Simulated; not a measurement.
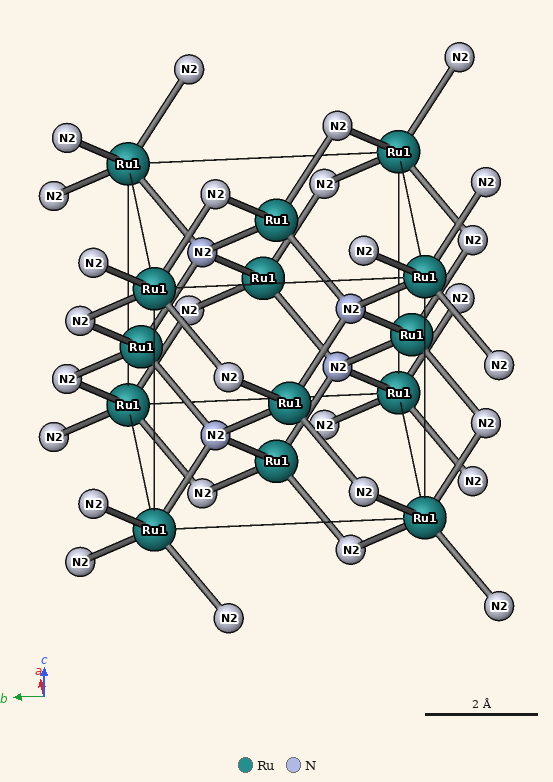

Figure 1. The structure as given in the input (ball-and-stick view of the cell 4 times as large as that of the calculation, set on its symmetry axes, seen at an oblique angle; neighbours outside the cell are drawn fainter; atoms are numbered from 1 in the order of the input). An atom can appear more than once, as a periodic image. Near neighbours in the periodic cell (some may lie outside the picture): Ru has 4 N at 2.12 Å; N has 4 Ru at 2.12 Å.

# RuN: one change and its effect

System: RuN (F-43m, 2 atoms in the cell).
Method of run 1: Kohn-Sham DFT of a periodic cell, r2SCAN, DFT+U, built-in PAW, spin-polarised.

The structure was built on a prototype by a generator; it need not be a known phase. Text and figures count atoms from 1; the logs count them from 0 in places.

## The input, run 1
```yaml
crystal:
  lattice:
    - [0.0, 2.4474395, 2.4474395]
    - [2.4474395, 0.0, 2.4474395]
    - [2.4474395, 2.4474395, 0.0]
  atoms:
    - { symbol: Ru, position: [0.0, 0.0, 0.0], spin: -0.07 }
    - { symbol: "N", position: [0.25, 0.25, 0.25] }
hamiltonian:
  xc: r2scan
  pseudopotentials: { kind: paw }
  hubbard: { sites: [{ species: Ru, l: d, u_eff: 2.0 }] }
magnetization:
  spin_polarized: true
kpoints:
  mp_grid: { grid: [7, 7, 7] }
scf:
  occupations: { method: gaussian, width: 0.05 }
output:
  forces: true
  stress: true
  eigenvalues: true
```

Launched with:
```bash
dft run input.yaml --threads 2 --pin off --max-ram 5632MiB --backend cpu --events-out ev --progress --plain --runs-dir out
```

Hardware: 2 threads of Intel Xeon @ 2.90GHz (Ice Lake), 16 GiB of memory available, shared host.

## Output, shortened to warnings, some set-up lines, iterations and results (run 1)
```
Basis set: ecut = 500 eV, 725 PW (Γ), exchange–correlation on 108×108×108 points (64 copies of the dense FFT grid, shifted against one another)
Symmetry: 24 space group operations
k-points: 20 of 343 (time reversal used)
Initial density: superposition of atomic densities (chi_scale 0.1, normalization cell, long waves kept (reshape's long-wave potential 0.00 eV rms))
[...]
SCF iter   1: F=—  HF=-6272.334218 eV  |F-HF|=—  |Δ(HF+E_count)|=         —  Δρ=4.84e-2 (↑4.83e-2 ↓4.84e-2)  dr2=2.35e0  dr2_τ=6.44e-2  dr2_m=1.85e-4  M=-0.070 μB ∫|m|=0.070 …
SCF iter   2: F=—  HF=-6272.308038 eV  |F-HF|=—  |Δ(HF+E_count)|=   2.62e-2  Δρ=3.37e-2 (↑3.37e-2 ↓3.25e-2)  dr2=7.16e-1  dr2_τ=5.97e-2  dr2_m=5.45e-4  M=-0.038 μB ∫|m|=0.048 …
SCF iter   3: F=—  HF=-6272.299792 eV  |F-HF|=—  |Δ(HF+E_count)|=   8.25e-3  Δρ=2.32e-2 (↑2.32e-2 ↓2.25e-2)  dr2=1.53e-1  dr2_τ=7.91e-3  dr2_m=3.33e-4  M=-0.038 μB ∫|m|=0.048 …
SCF iter   4: F=—  HF=-6272.384839 eV  |F-HF|=—  |Δ(HF+E_count)|=   8.50e-2  Δρ=4.12e-3 (↑4.12e-3 ↓3.19e-3)  dr2=1.97e-2  dr2_τ=6.29e-4  dr2_m=1.83e-4  M=-0.037 μB ∫|m|=0.049 …
SCF iter   5: F=—  HF=-6272.407637 eV  |F-HF|=—  |Δ(HF+E_count)|=   2.28e-2  Δρ=4.08e-3 (↑4.08e-3 ↓3.72e-3)  dr2=1.01e-2  dr2_τ=5.37e-4  dr2_m=1.06e-4  M=-0.037 μB ∫|m|=0.049 …
[... 12 lines ...]
SCF iter  18: F=-6272.441084 eV  HF=-6272.441084 eV  |F-HF|=7.90e-9  |Δ(HF+E_count)|=   1.50e-8  Δρ=1.42e-6 (↑1.25e-6 ↓1.42e-6)  dr2=2.32e-10  dr2_τ=6.20e-11  dr2_m=3.62e-10  …
SCF iter  19: F=-6272.441084 eV  HF=-6272.441084 eV  |F-HF|=4.41e-9  |Δ(HF+E_count)|=   6.94e-9  Δρ=1.26e-6 (↑7.06e-7 ↓1.26e-6)  dr2=1.21e-10  dr2_τ=3.62e-11  dr2_m=2.29e-10  …
SCF iter  20: F=-6272.441084 eV  HF=-6272.441084 eV  |F-HF|=9.04e-10  |Δ(HF+E_count)|=   8.50e-9  Δρ=7.47e-7 (↑5.88e-7 ↓7.47e-7)  dr2=5.75e-11  dr2_τ=1.32e-11  dr2_m=9.45e-11 …
SCF iter  21: F=-6272.441084 eV  HF=-6272.441084 eV  |F-HF|=1.76e-10  |Δ(HF+E_count)|=   2.33e-9  Δρ=4.71e-7 (↑4.71e-7 ↓4.62e-7)  dr2=9.49e-11  dr2_τ=3.39e-12  dr2_m=1.03e-11 …
SCF 1 converged in 21 iterations: F = -6272.441084 eV  dr2 = 9.49e-11
this state was not tested for a lower state beside it, because the mixer in use, unlike msr1, does not test its closes by its own steps (another_mixer; see scf.mixing.algorithm and scf.lower_state_search)
SCF converged after 21 iterations
Magnetization: -0.0392 μB (10.4804 up, 10.5196 down)
Absolute magnetization: 0.0616 μB (∫|ρ↑−ρ↓|, with the PAW one-centre terms)
Spin contamination: 0.0006 ħ² per cell (⟨S²⟩ above its minimum at these occupations)
Per-site moments (μB) at R_I (Å): [(-0.035699631831881275, 0.8743122222555126), (0.009277246884834658, 0.8743122222555126)]
Free energy (F): -6272.441084 eV
Harris-Foulkes:  -6272.441084 eV  (|F-HF|=1.76e-10)
Internal energy: -6272.439664 eV  (E = F + TS)
E sigma→0 (E₀):  -6272.440374 eV
Entropy (-TS):   -0.001420 eV (-0.710 meV/atom)
Fermi energy:    11.851199 eV
--- Per-component energies (eV) ---
  E_band       = -235.204533
  E_kinetic    = 632.327038
  E_local      = -2046.981564  (includes V_loc(G=0)·N_el)
  E_nonlocal   = 390.250408
  E_hartree    = 679.886833
  E_xc         = -238.210252
  E_vxc        = -342.590903  (∫ρ·V_xc dr)
  E_hubbard    = 1.777731  (on-site DFT+U / exact-exchange correction)
  E_vhub       = -3.323867  (the Hubbard potential's part of the band-sum identity)
  E_paw        = -3607.405971  (= ΣΔE_a)
  E_vpaw       = -247.585203  (= ΣTr[D̂ρ^β])
  E_aug_tail   = 0.000087  (compensation charges beyond the density's cutoff)
  E_vtau       = 22.925879  (kinetic-family band-sum trace: ∫τ·v_τ [+ j·A + Jᵃ·Aᵃ] dr)
  E_ewald      = -2083.743453
  E_core_change = -0.340520  (= ΣΔE_core)
  E_smearing   = -0.001420  (= −TS)
  E_closure    = -0.000000  (closes the sum)
  Σ components = -6272.441084   (vs F -6272.441084, Δ=0.00e0)
--- Forces (eV/Å), atoms counted from 1 ---
  atom   1  Ru     0.00000000     0.00000000     0.00000000
  atom   2  N      0.00000000     0.00000000     0.00000000
  max |Σ_I F_I| component: 2.22e-16 eV/Å
--- Stress (GPa, compression-positive) ---
      -37.608569      -0.000000       0.000000
       -0.000000     -37.608569      -0.000000
        0.000000      -0.000000     -37.608569
  P = ⅓ Tr σ = -37.6086 GPa (-376.086 kbar)
Occupation matrices written to [file]
```

Run 2 used a changed input.

## The two runs side by side

```tsv
quantity	run 1	run 2
outcome	converged	converged
free energy per atom (eV)	−3136.2205	−3136.2205
energy per atom, smearing taken to zero (eV)	−3136.2202	−3136.2202
gap on the mesh (eV)	0.00	0.00
net moment of the cell (μB)	−0.04	0.04
absolute moment of the cell (μB)	0.06	0.06
pressure (GPa)	−37.61	−37.61
largest force (eV/Å)	0.000	0.000
SCF iterations	21	–
irreducible k-points	20	20
plane waves at Γ	725	725
wall time (shared host)	6.2 s	20 s
```

What was changed in the input?

The change (lines with − go, lines with + come):
```diff
-    - { symbol: Ru, position: [0.0, 0.0, 0.0], spin: -0.07 }
+    - { symbol: Ru, position: [0.0, 0.0, 0.0], spin: 1.0 }
```

The energy is the same within 0.01 meV per atom. The net moment of the cell goes from −0.04 to 0.04 μB. On the same kind of shared host run 2 took about 3.2 times as long.

## Output, shortened to warnings, some set-up lines, iterations and results (run 2)
```
Basis set: ecut = 500 eV, 725 PW (Γ), exchange–correlation on 108×108×108 points (64 copies of the dense FFT grid, shifted against one another)
Symmetry: 24 space group operations
k-points: 20 of 343 (time reversal used)
Initial density: superposition of atomic densities (chi_scale 0.1, normalization cell, long waves kept (reshape's long-wave potential 0.00 eV rms))
[...]
SCF iter   1: F=—  HF=-6272.224605 eV  |F-HF|=—  |Δ(HF+E_count)|=         —  Δρ=5.56e-2 (↑5.56e-2 ↓4.20e-2)  dr2=2.53e0  dr2_τ=7.23e-2  dr2_m=7.72e-2  M=0.721 μB ∫|m|=0.771 …
SCF iter   2: F=—  HF=-6272.097159 eV  |F-HF|=—  |Δ(HF+E_count)|=   1.27e-1  Δρ=3.65e-2 (↑3.65e-2 ↓3.23e-2)  dr2=5.02e-1  dr2_τ=1.81e-2  dr2_m=8.78e-2  M=0.524 μB ∫|m|=0.631 …
SCF iter   3: F=—  HF=-6272.187045 eV  |F-HF|=—  |Δ(HF+E_count)|=   8.99e-2  Δρ=2.92e-2 (↑2.61e-2 ↓2.92e-2)  dr2=1.33e-1  dr2_τ=9.36e-3  dr2_m=9.88e-2  M=0.334 μB ∫|m|=0.508 …
SCF iter   4: F=—  HF=-6272.290970 eV  |F-HF|=—  |Δ(HF+E_count)|=   1.04e-1  Δρ=1.67e-2 (↑1.65e-2 ↓1.67e-2)  dr2=1.96e-2  dr2_τ=2.03e-3  dr2_m=7.07e-2  M=0.264 μB ∫|m|=0.451 …
SCF iter   5: F=—  HF=-6272.347940 eV  |F-HF|=—  |Δ(HF+E_count)|=   5.70e-2  Δρ=1.75e-2 (↑1.41e-2 ↓1.75e-2)  dr2=2.06e-2  dr2_τ=2.40e-3  dr2_m=6.32e-2  M=0.141 μB ∫|m|=0.378 …
[... 50 lines ...]
SCF iter  31: F=-6272.441084 eV  HF=-6272.441084 eV  |F-HF|=6.40e-10  |Δ(HF+E_count)|=   5.55e-9  Δρ=1.49e-6 (↑1.49e-6 ↓1.48e-6)  dr2=3.55e-11  dr2_τ=6.11e-11  dr2_m=5.75e-10 …
SCF iter  32: F=-6272.441084 eV  HF=-6272.441084 eV  |F-HF|=1.29e-10  |Δ(HF+E_count)|=   1.72e-9  Δρ=8.20e-7 (↑7.84e-7 ↓8.20e-7)  dr2=2.90e-12  dr2_τ=1.86e-11  dr2_m=1.71e-10 …
SCF iter  33: F=-6272.441084 eV  HF=-6272.441084 eV  |F-HF|=2.00e-11  |Δ(HF+E_count)|=  3.66e-10  Δρ=3.13e-7 (↑2.84e-7 ↓3.13e-7)  dr2=8.35e-13  dr2_τ=2.49e-12  dr2_m=2.33e-11 …
SCF iter  34: F=-6272.441084 eV  HF=-6272.441084 eV  |F-HF|=5.46e-12  |Δ(HF+E_count)|=  5.28e-11  Δρ=2.89e-8 (↑2.68e-8 ↓2.89e-8)  dr2=5.42e-14  dr2_τ=2.11e-14  dr2_m=1.77e-13 …
SCF 2 converged in 34 iterations: F = -6272.441084 eV  dr2 = 5.42e-14
this state was not tested for a lower state beside it, because the mixer in use, unlike msr1, does not test its closes by its own steps (another_mixer; see scf.mixing.algorithm and scf.lower_state_search)
SCF converged after 24 iterations
Magnetization: 0.0392 μB (10.5196 up, 10.4804 down)
Absolute magnetization: 0.0616 μB (∫|ρ↑−ρ↓|, with the PAW one-centre terms)
Spin contamination: 0.0006 ħ² per cell (⟨S²⟩ above its minimum at these occupations)
Per-site moments (μB) at R_I (Å): [(0.03572580642125691, 0.8743122222555126), (-0.009297628837398824, 0.8743122222555126)]
Free energy (F): -6272.441084 eV
Harris-Foulkes:  -6272.441084 eV  (|F-HF|=1.04e-10)
Internal energy: -6272.439665 eV  (E = F + TS)
E sigma→0 (E₀):  -6272.440374 eV
Entropy (-TS):   -0.001419 eV (-0.709 meV/atom)
Fermi energy:    11.851185 eV
--- Per-component energies (eV) ---
  E_band       = -235.204410
  E_kinetic    = 632.327039
  E_local      = -2046.981599  (includes V_loc(G=0)·N_el)
  E_nonlocal   = 390.250426
  E_hartree    = 679.886855
  E_xc         = -238.210254
  E_vxc        = -342.590908  (∫ρ·V_xc dr)
  E_hubbard    = 1.777732  (on-site DFT+U / exact-exchange correction)
  E_vhub       = -3.323864  (the Hubbard potential's part of the band-sum identity)
  E_paw        = -3607.405978  (= ΣΔE_a)
  E_vpaw       = -247.585216  (= ΣTr[D̂ρ^β])
  E_aug_tail   = 0.000087  (compensation charges beyond the density's cutoff)
  E_vtau       = 22.925881  (kinetic-family band-sum trace: ∫τ·v_τ [+ j·A + Jᵃ·Aᵃ] dr)
  E_ewald      = -2083.743453
  E_core_change = -0.340520  (= ΣΔE_core)
  E_smearing   = -0.001419  (= −TS)
  E_closure    = 0.000000  (closes the sum)
  Σ components = -6272.441084   (vs F -6272.441084, Δ=0.00e0)
--- Forces (eV/Å), atoms counted from 1 ---
  atom   1  Ru     0.00000000    -0.00000000     0.00000000
  atom   2  N      0.00000000     0.00000000    -0.00000000
  max |Σ_I F_I| component: 2.50e-16 eV/Å
--- Stress (GPa, compression-positive) ---
      -37.608541      -0.000000       0.000000
       -0.000000     -37.608541      -0.000000
        0.000000      -0.000000     -37.608541
  P = ⅓ Tr σ = -37.6085 GPa (-376.085 kbar)
Occupation matrices written to [file]
```

For both runs: Warnings: no lower state was ruled out. Points of doubt noted for this run: state may lie high. The cell is under a tension of 38 GPa at this level, so it is not at its volume of zero pressure.
